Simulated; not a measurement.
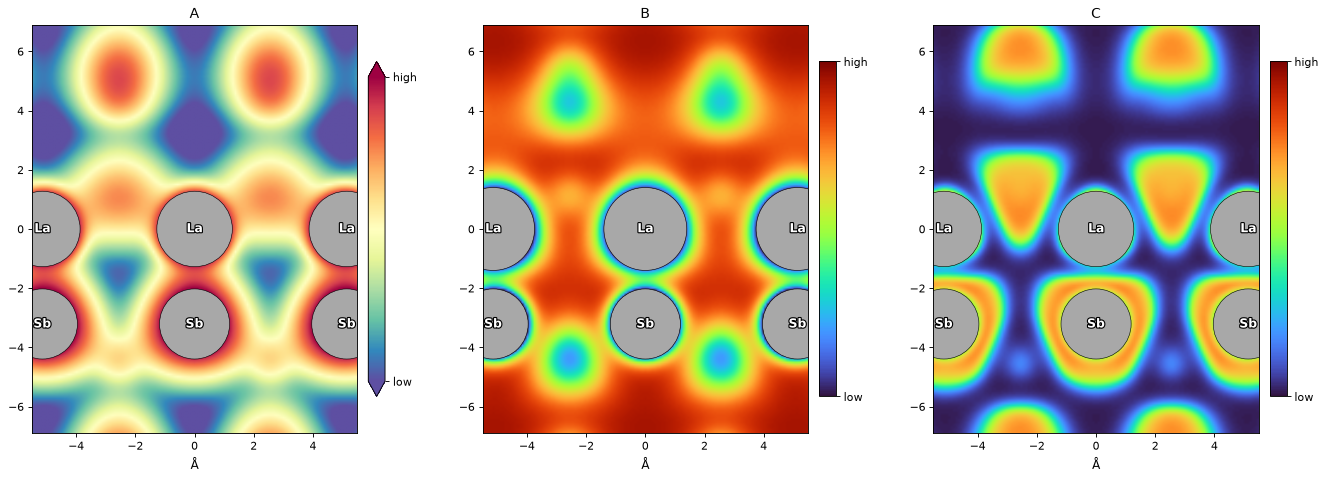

LaSb: 3 fields on the (010) plane of the conventional cell, with unlabelled colour scales. Grey discs cover the atomic cores.

Space group R3m; started from the zincblende prototype, which need not be the ambient phase; changed on purpose from its base cell (shear 111 strain +4.0%).

All numbers below come from an electronic-structure code, DFT, HSE06, plane waves, PAW.

Q: The panels show electron localisation function, electrostatic potential energy of an electron and valence pseudo-density in some order. Assign them.

A: Panel A: valence pseudo-density. Panel B: electrostatic potential energy of an electron (low next to the atoms, rising into the space between them). Panel C: electron localisation function. From the grid: La–Sb (3.21 Å): the density is about 0.24 e/Å³ at the midpoint; the ELF peaks at about 0.70 in the valence shell of Sb, 1.4 Å from its nucleus, and drops to about 0.25 between the two atoms.

The HSE06 single point behind this (2 atoms in its input) took 31 s of wall time on 4 threads (processor not recorded). The command was `dft run input.yaml --threads 4 --pin off --max-ram 3686MiB --backend cpu --events-out ev --progress --plain --runs-dir out`. The program was a development build.
